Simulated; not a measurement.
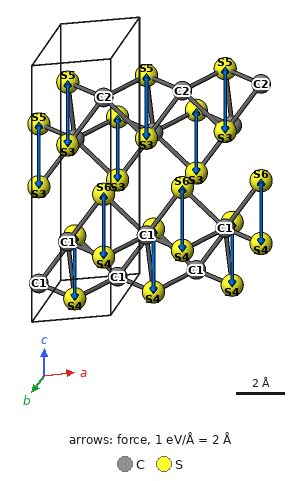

Starting geometry of crystalline CS2 (built on the 2H molybdenite_194 type) (coarse preliminary run) with the computed forces as blue arrows. Style: ball-and-stick. Shown: the cell of the calculation, repeated 3 × 2 × 1 with one cell outlined, from a free direction.

Case: 2H molybdenite type (P6_3/mmc, No. 194).

Level of theory: DFT PBE, scalar-relativistic, plane waves, PAW. (plane-wave cutoff 420 eV; k-point mesh 6 × 6 × 2; occupations gaussian; smearing width 0.1 eV; no spin polarisation; cell and atoms relaxed; force threshold 0.04 eV/Å; at most 70 steps)

Is this structure relaxed? If not, where do the atoms go?

Answer. It isn't relaxed: the largest force vector, on S atoms, is 1.68 eV/Å. The atoms end up moving mostly along the starting forces (cosine between the two patterns 1.00). After 9 accepted moves (10 points after the start) the energy has fallen by 663 meV per atom. The largest force component goes from 1.7 to 0.013 eV/Å. The pressure goes from −15.55 to −0.06 GPa. At 1 point the geometry stayed and the basis and grid were re-selected for the new cell (energy shift of 0.9 meV per atom at most each time). The largest moves relative to the cell, 0.11 Å, are those of S3, S4, S5 and S6. S3 goes along +c. C stays in place. The volume changes by −35.4 %, with a = b 3.388 → 2.818 Å (−16.8 %), c 13.178 → 12.315 Å (−6.6 %). Among the contacts that change: S3–S3 3.388 → 2.818 Å, S3–S5 3.229 → 2.798 Å, C1–S4 2.536 → 2.146 Å. The space group stays P6_3/mmc (No. 194).

The PBE cell relaxation behind this (6 atoms in its input) needed 63 s of wall time on one thread of Intel Xeon at 2.5 GHz (Skylake/Cascade Lake), with a peak memory of 0.39 GiB. Command: `dft run input.yaml --threads 1 --pin off --max-ram 2560MiB --backend cpu --events-out ev --progress --plain --runs-dir out`. The host was shared, so the time is rough. The program was a development build.
